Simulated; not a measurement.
**Band-structure calculation of MgO (part 2 of 2)**

The same run, continued: MgO (4 atoms in the cell); DFT, HSE06, plane waves, PAW, no spin polarisation; cutoff 420 eV, 6×6×4 k-mesh, fixed occupations. The structure was built on a prototype by a generator. The geometry comes from this level: r2SCAN (a point of a series of strains). It belongs to a series of runs on one base structure; here: hydrostatic strain -1.0%.

Geometry of the input (Å; fractional positions):
```
3.2553  0.0000  0.0000
-1.6277  2.8192  0.0000
0.0000  0.0000  4.9840
Mg 0.3333  0.6667  -0.0102
Mg 0.6667  0.3333  0.4898
O  0.3333  0.6667  0.3852
O  0.6667  0.3333  0.8852
```

Output, continued
```
  k-point 1: bands = ["-71.8754", "-71.8718", "-36.8181", "-36.7781", "-36.7677", "-36.7677", "-36.7608", "-36.7608", "-13.6131", "-12.9798", "0.9150", "3.3063", "3.3614", "3.3614", "3.6090", "3.6090", "10.2938", "13.7288", "17.6356", "20.6172", "20.6172"]
  k-point 2: bands = ["-71.8736", "-71.8736", "-36.7981", "-36.7981", "-36.7643", "-36.7643", "-36.7643", "-36.7643", "-13.3041", "-13.3041", "1.9540", "1.9540", "3.4832", "3.4832", "3.4832", "3.4832", "12.0158", "12.0158", "19.5201", "19.5201", "21.0800"]
  k-point 20: bands = ["-71.8713", "-71.8713", "-36.8129", "-36.8129", "-36.7830", "-36.7830", "-36.7745", "-36.7745", "-12.7780", "-12.7780", "1.2870", "1.2870", "1.8231", "1.8231", "3.6651", "3.6651", "14.5143", "14.5143", "16.1383", "16.1383", "19.5368"]
```

File bands.tsv
```
# k_distance	band_0	band_1	band_2	band_3	band_4	band_5	band_6	band_7	band_8	band_9	band_10	band_11	band_12	band_13	band_14	band_15	band_16	band_17	band_18	band_19	band_20
# fermi_ev = 4.074489
# lock_threshold_ev = 1e-6
# [0, 0, 0] at k_distance = 0.000000
# [0.5, 0, 0] at k_distance = 1.114355
# [0.3333333333, 0.3333333333, 0] at k_distance = 1.757728
# [0, 0, 0.5] at k_distance = 3.190570
# [0.5, 0, 0.5] at k_distance = 4.304925
# [0.3333333333, 0.3333333333, 0.5] at k_distance = 4.948298
# levels_relative_to = fermi_ev
# free_energy_ev = -4988.304532
# largest_residual_norms_ev = 6.321e-5 6.207e-5 1.635e-4 1.909e-4 1.897e-4 1.858e-4 2.587e-4 2.589e-4 3.549e-4 3.824e-4 6.451e-4 7.640e-4 8.534e-4 7.120e-4 8.679e-4 1.088e-3 1.153e-3 1.185e-3 1.336e-3 1.759e-3 1.811e-3
0.000000	-75.950635	-75.945506	-40.900782	-40.844313	-40.843650	-40.843650	-40.833912	-40.833912	-17.811562	-16.914790	-3.539866	-0.762370	-0.762370	-0.411903	-0.411903	0.000000	5.339793	10.648387	12.551217	16.482060	16.482060
1.114355	-75.946868	-75.945178	-40.883884	-40.871825	-40.871551	-40.857426	-40.853811	-40.839714	-17.057895	-16.783178	-3.307359	-2.367913	-1.872900	-1.339529	-0.860978	-0.517170	9.763445	9.977199	11.371665	12.981756	15.274506
1.757728	-75.945771	-75.945771	-40.873969	-40.873969	-40.866068	-40.862474	-40.862474	-40.849020	-16.865134	-16.865134	-2.932203	-2.051165	-2.051165	-1.416303	-1.278466	-1.278466	10.129052	10.334064	12.413859	12.413859	15.479362
3.190570	-75.948084	-75.948084	-40.872635	-40.872635	-40.838774	-40.838774	-40.838774	-40.838774	-17.378592	-17.378592	-2.120460	-2.120460	-0.591270	-0.591270	-0.591270	-0.591270	7.941262	7.941262	15.445579	15.445579	17.005464
4.304925	-75.946034	-75.946034	-40.889573	-40.889573	-40.852730	-40.852730	-40.846756	-40.846756	-16.910185	-16.910185	-3.358189	-3.358189	-0.952329	-0.952329	-0.768200	-0.768200	9.282732	9.282732	13.126146	13.126146	16.040501
4.948298	-75.945779	-75.945779	-40.887397	-40.887397	-40.857539	-40.857539	-40.848990	-40.848990	-16.852446	-16.852446	-2.787517	-2.787517	-2.251378	-2.251378	-0.409421	-0.409421	10.439814	10.439814	12.063823	12.063823	15.462359
```

File rho_z.tsv
```
# z_ang	rho[e/angstrom^3]
# format = dft-planar-average/11
# lattice	3.255335056	0.000000000	0.000000000
# lattice	-1.627667528	2.819202856	0.000000000
# lattice	0.000000000	0.000000000	4.984022612
# sites	4
# site	12	0.000000000	1.879468571	-0.050783255
# site	12	1.627667528	0.939734285	2.441228051
# site	8	0.000000000	1.879468571	1.919791734
# site	8	1.627667528	0.939734285	4.411803040
0.000000	1.657973e0
0.138445	1.246078e0
0.276890	7.218972e-1
0.415335	3.309593e-1
0.553780	1.481172e-1
0.692225	9.632970e-2
0.830670	9.417586e-2
0.969116	1.138643e-1
1.107561	1.546724e-1
1.246006	2.226478e-1
1.384451	3.309501e-1
1.522896	4.863314e-1
1.661341	6.615295e-1
1.799786	8.196210e-1
1.938231	9.852173e-1
2.076676	1.230355e0
2.215121	1.541841e0
2.353566	1.750187e0
2.492011	1.657973e0
2.630456	1.246078e0
2.768901	7.218972e-1
2.907347	3.309593e-1
3.045792	1.481172e-1
3.184237	9.632970e-2
3.322682	9.417586e-2
3.461127	1.138643e-1
3.599572	1.546724e-1
3.738017	2.226478e-1
3.876462	3.309501e-1
4.014907	4.863314e-1
4.153352	6.615295e-1
4.291797	8.196210e-1
4.430242	9.852173e-1
4.568687	1.230355e0
4.707132	1.541841e0
4.845578	1.750187e0
```

File v_z.tsv
```
# z_ang	v_es[eV]	v_tot[eV]
# format = dft-planar-average/11
# xc	hse06
# density_cutoff_ev	1680
# datasets	Mg=:simpson_from_first_knot:soft:fock:shift=0	O=:simpson_from_first_knot:soft:fock:shift=0
# lattice	3.255335056	0.000000000	0.000000000
# lattice	-1.627667528	2.819202856	0.000000000
# lattice	0.000000000	0.000000000	4.984022612
# sites	4
# site	12	0.000000000	1.879468571	-0.050783255
# site	12	1.627667528	0.939734285	2.441228051
# site	8	0.000000000	1.879468571	1.919791734
# site	8	1.627667528	0.939734285	4.411803040
0.000000	-3.746235e0	-1.276408e1
0.138445	-1.551385e0	-9.862780e0
0.276890	7.316333e-1	-6.780753e0
0.415335	3.182470e0	-3.536330e0
0.553780	5.364769e0	-6.966256e-1
0.692225	6.940010e0	1.056327e0
0.830670	7.985467e0	2.084195e0
0.969116	8.650870e0	2.544530e0
1.107561	9.003812e0	2.463439e0
1.246006	8.634886e0	1.590465e0
1.384451	7.028288e0	-5.638817e-1
1.522896	4.892833e0	-3.297356e0
1.661341	2.644896e0	-6.160452e0
1.799786	2.908858e-1	-9.034991e0
1.938231	-2.012584e0	-1.178562e1
2.076676	-3.967574e0	-1.391421e1
2.215121	-5.115529e0	-1.499243e1
2.353566	-5.124297e0	-1.467769e1
2.492011	-3.746235e0	-1.276408e1
2.630456	-1.551385e0	-9.862780e0
2.768901	7.316333e-1	-6.780753e0
2.907347	3.182470e0	-3.536330e0
3.045792	5.364769e0	-6.966256e-1
3.184237	6.940010e0	1.056327e0
3.322682	7.985467e0	2.084195e0
3.461127	8.650870e0	2.544530e0
3.599572	9.003812e0	2.463439e0
3.738017	8.634886e0	1.590465e0
3.876462	7.028288e0	-5.638817e-1
4.014907	4.892833e0	-3.297356e0
4.153352	2.644896e0	-6.160452e0
4.291797	2.908858e-1	-9.034991e0
4.430242	-2.012584e0	-1.178562e1
4.568687	-3.967574e0	-1.391421e1
4.707132	-5.115529e0	-1.499243e1
4.845578	-5.124297e0	-1.467769e1
```

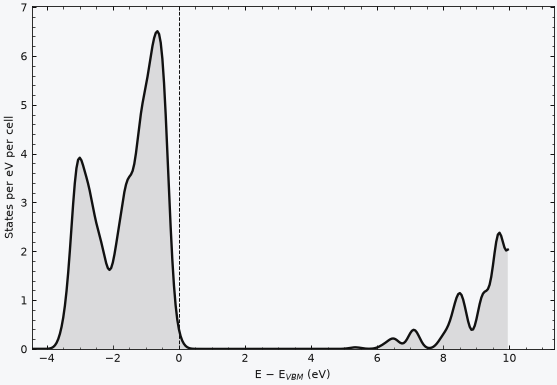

**Figure 1.** Density of states (the curve is built from the levels of the k mesh with Gaussians 0.4 eV wide, which also blur the band edges), with energies from the valence-band top. There is a gap of 5.34 eV on the k-point mesh. Small ripples come from the finite k-point mesh.

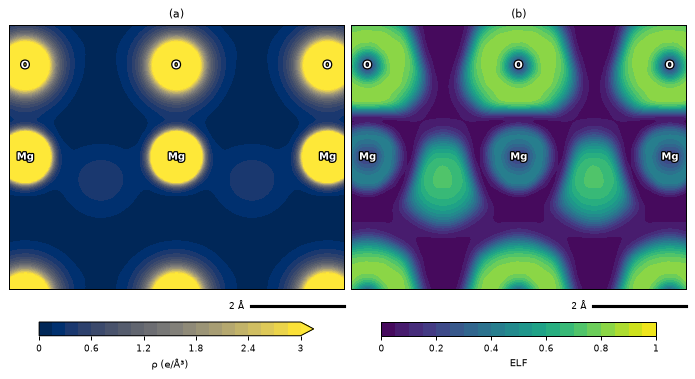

**Figure 2.** (a) valence pseudo-density; (b) electron localisation function on the (010) plane of the conventional cell. Mg–O (1.97 Å): the density is about 0.47 e/Å³ at the midpoint; the ELF is about 0.35 at the midpoint. Away from the nuclei the density in this plane falls to 0.04 e/Å³ at its lowest. The plotted fields are those of the smooth pseudo-waves, so they aren't physical inside the PAW spheres.

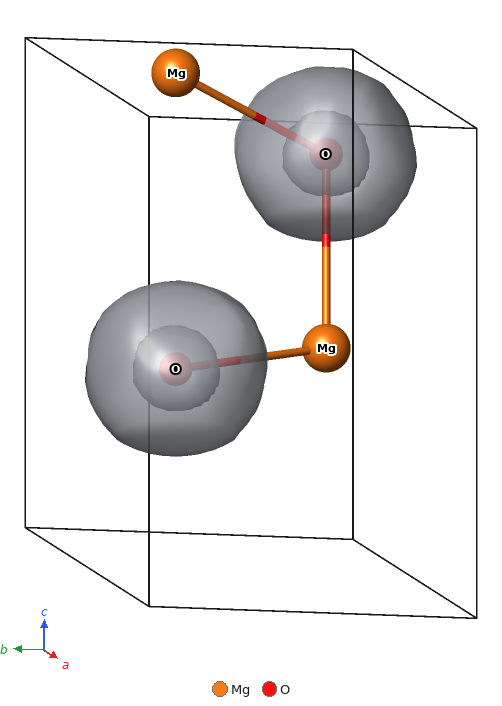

**Figure 3.** Isosurface of the ELF at 0.75 (grey), seen at an oblique angle. Core shells and regions of very low density are left out. Sticks mark near contacts. The outline is the cell set on symmetry axes. Profiles from the grid: Mg–O (1.95 Å): the ELF is about 0.35 at the midpoint.

Results in brief

```tsv
quantity	value
outcome	converged
space group (tolerance 0.01 Å)	P6₃mc (186)
electrons treated	32
free energy	−4988.3045 eV
Fermi energy	4.074 eV
gap on the k-point mesh	5.34 eV
pressure	4.05 GPa
largest force (length of the vector)	0.005 eV/Å
hardware	1 × NVIDIA H100 80GB HBM3, 2 threads of AMD EPYC (Zen 3), 144 GiB of memory available, shared host
wall time	9.5 s (CPU time 15 s)
peak memory	1.9 GiB
```

Notes

Warnings of the run: the exchange loop's threshold is looser than advised for the stress; the SCF threshold is looser than advised for the printed stress.
